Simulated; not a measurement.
```yaml
crystal:
  lattice:
    - [4.16355, 0.00000, 0.00000]
    - [-2.08177, 3.60574, 0.00000]
    - [0.00000, 0.00000, 7.56235]
  atoms:
    - { symbol: Mn, position: [0.00000, 0.00000, 0.00000] }
    - { symbol: I, position: [0.66667, 0.33333, 0.21810] }
    - { symbol: I, position: [0.33333, 0.66667, 0.78190] }
```

Space group P-3m1; a generated structure, not necessarily the stable one; spin-polarised.

Level of theory: DFT PBE, scalar-relativistic, plane waves, PAW.

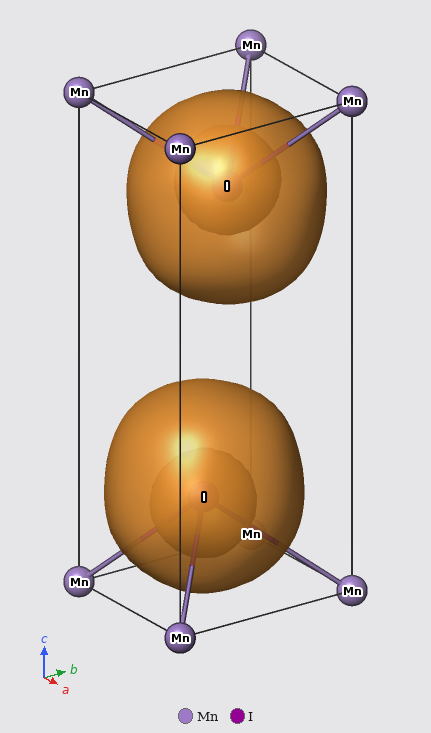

MnI2. Isosurface of the ELF at 0.6 (orange), seen slightly off an axis. Only the valence region is drawn (cores and ρ < 0.01 e/Å³ removed). Sticks mark near contacts.

In a PAW calculation such maps are meaningful between the atoms, not at the nuclei.

Where are the electrons localised?

The ELF exceeds this value in two regions wrapped around I (the valence shell of each), counted in one cell of 3 atoms. Regions shared between cells count once.

Values along some short contacts:
Mn–I (2.92 Å): the ELF peaks at about 0.75 in the valence shell of I, 1.2 Å from its nucleus, and is about 0.60 at the midpoint.

Does the calculation make it a metal, or give it a gap?

It is gapped, with a Kohn–Sham gap of 1.2 eV at the computed k-points (the band edges may lie off the mesh, which would make the gap smaller).

Which magnetic arrangement did the calculation end in?

Parallel moments, as they must be, since the calculation's own cell holds one magnetic site; site moments Mn: +4.5 μB in one cell of 3 atoms, with smaller moments on I (up to +0.10 μB).

Time and hardware: the PBE cell relaxation behind this (3 atoms in its input) took 73 s on one thread of Arm Neoverse V2, with a peak memory of 0.48 GiB. Command: `dft run input.yaml --threads 1 --pin off --max-ram 2560MiB --backend cpu --events-out ev --progress --plain --runs-dir out`. The host was shared, and the program was a development build.
